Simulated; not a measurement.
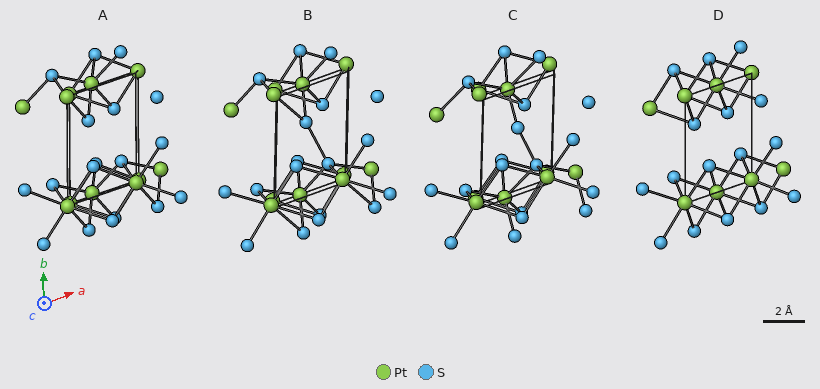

4 geometries from one relaxation of a crystal of PtS$_{2}$ (built on the MoS2-160 type type), in shuffled order. A ball-and-stick model of the cell of the calculation, reduced to other axes, seen along the c axis. Lengths and directions refer to the drawn axes.

Case: shaken.

Method: DFT, PBEsol, plane waves, PAW. Set-up: plane-wave cutoff 420 eV; k-point mesh 6 × 6 × 4; occupations fermi dirac; smearing width 0.05 eV; no spin polarisation; cell and atoms relaxed; force threshold 0.01 eV/Å; at most 120 steps.

> Order the frames from highest to lowest energy.

D, A, B, C. They are steps 0, 14, 19, 31, at +194 meV per atom, +138 meV per atom, +52.6 meV per atom relative to the last. The largest move relative to the cell is that of an S atom, 1.24 Å along [3 −1 0]. Largest moves by element: S 1.24 Å, Pt 0.62 Å. The drawn cell changes as follows: a 3.456 → 3.684 Å (+6.6 %), b 5.329 → 5.359 Å (+0.6 %), c 6.009 → 5.970 Å (−0.6 %), α 79.1° → 83.5°, β 89.8° → 90.7°, γ 71.2° → 69.0°; the volume changes by +6.3 %. Some distances before and after: Pt–S 2.498 → 4.208 Å, S–S 2.901 → 4.059 Å, Pt–S 2.455 → 3.499 Å, Pt–Pt 3.498 → 2.665 Å. Near contacts open: Pt–S (2.45 → 3.50 Å), Pt–S (2.50 → 4.21 Å). Among the angles between lasting bonds that change: S–Pt–S 133.7° → 93.8°, S–Pt–S 132.9° → 169.6°, S–Pt–S 129.7° → 99.5°. The space group stays P1 (No. 1). After 27 accepted moves (31 points after the start) the energy has fallen by 194 meV per atom. Largest force component: 0.19 eV/Å at the start, 0.0079 eV/Å at the end. The pressure goes from −0.18 to 0.02 GPa. The line search rejected the trial steps at points 15, 22, 24 of the run, counted from 0. The SCF was repeated once at an unchanged geometry on a basis and grid sized afresh for the cell, which shifted the energy by 0.3 meV per atom at most.

The PBEsol relaxation behind this (6 atoms in its input) needed 10 min of wall time on 2 threads of Intel Xeon at 2.5 GHz (Skylake/Cascade Lake), with a peak memory of 0.54 GiB. The command was `dft run input.yaml --threads 2 --pin off --max-ram 2211MiB --backend cpu --events-out ev --progress --plain --runs-dir out`. The host was shared, and the program was a development build.
